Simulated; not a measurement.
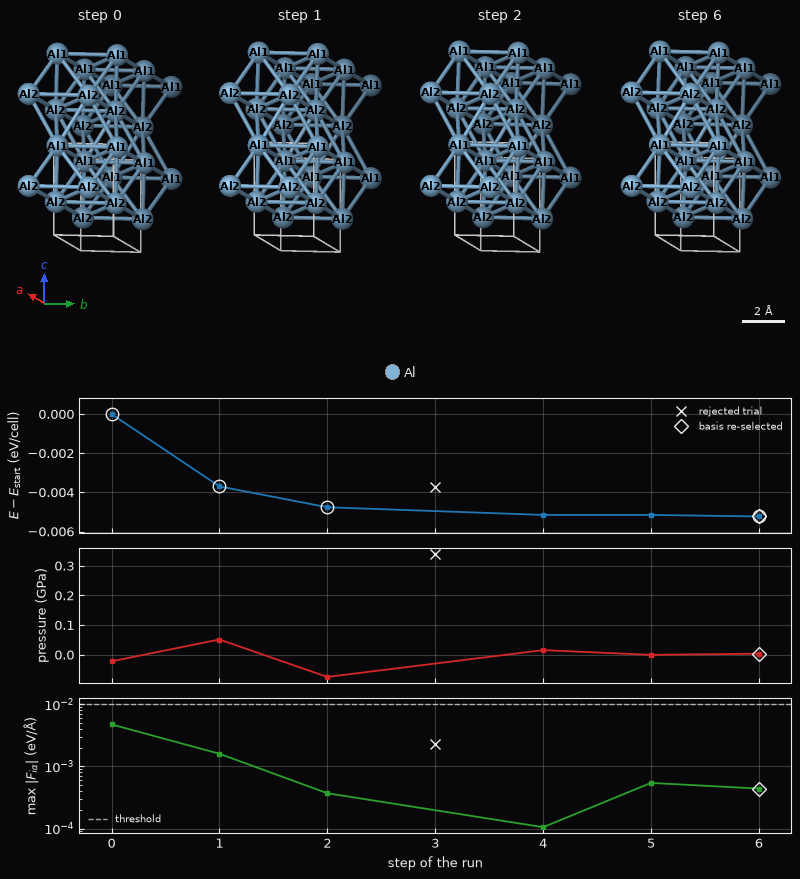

Frames of a relaxation of a crystal of Al (a generated structure, set up in Cmcm), marked on the history of the run. The picture is a ball-and-stick view of the cell of the calculation, repeated 3 × 2 × 2 with one cell outlined, seen from a free direction.

These are results of DFT PBE, scalar-relativistic, plane waves, PAW, not measurements.

Input file:
```yaml
crystal:
  lattice:
    - [1.4101051918, -2.5346749167, 0.0]
    - [1.4101051918, 2.5346749167, 0.0]
    - [0.0, 0.0, 4.6617887123]
  atoms:
    - { symbol: Al, position: [0.3345295834, 0.6654704166, 0.75] }
    - { symbol: Al, position: [0.6654704166, 0.3345295834, 0.25] }
basis:
  ecutwfc: 420
kpoints:
  mp_grid: { grid: [22, 22, 12] }
hamiltonian:
  xc: pbe
scf:
  occupations: { method: gaussian, width: 0.1 }
output:
  forces: true
  stress: true
  eigenvalues: true
relax:
  adjacent_minimum: "off"
  f_tol: 0.01
  max_steps: 80
  cell: { stress_tol: 0.05 }
```

Launched with:
```bash
dft run input.yaml --threads 1 --pin off --max-ram 2560MiB --backend cpu --events-out ev --progress --plain --runs-dir out
```

What happens along the run?

Answer. The largest moves relative to the cell, 0.006 Å, are those of Al1 and Al2. Al1 goes along [−1 1 0]. Cell: a = b 2.901 → 2.851 Å (−1.7 %), c 4.662 → 4.730 Å (+1.5 %), γ 121.8° → 120.0°. Volume −0.1 %. Among the contacts that change: Al1–Al1 2.901 → 2.851 Å, Al1–Al1 (another image) 2.820 → 2.850 Å, Al1–Al2 2.856 → 2.881 Å. The space group (tolerance 0.01 Å) goes from Cmcm (No. 63) to P6_3/mmc (No. 194). The energy falls by 5.2 meV per cell of the calculation in 4 accepted moves (6 points after the start). Largest force component: 0.0048 eV/Å at the start, 0.00044 eV/Å at the end. Pressure: −0.02 GPa at the start and 0.00 GPa at the end. The line search rejected the trial step at point 3 of the run, counted from 0. At 1 point the geometry stayed and the basis and grid were re-selected for the new cell (energy shift of 0.1 meV per cell of the calculation at most each time). The run took 80 s on 1 thread of Arm Neoverse V2 (shared host), peak memory 0.56 GiB. Energy changes below include the shifts from bases selected anew. From step 0 to 1: volume −0.2 %, energy −3.7 meV per cell of the calculation. From step 1 to 2: volume +0.2 %, energy −1.1 meV per cell of the calculation. From step 2 to 6: volume −0.1 %, energy −0.5 meV per cell of the calculation.
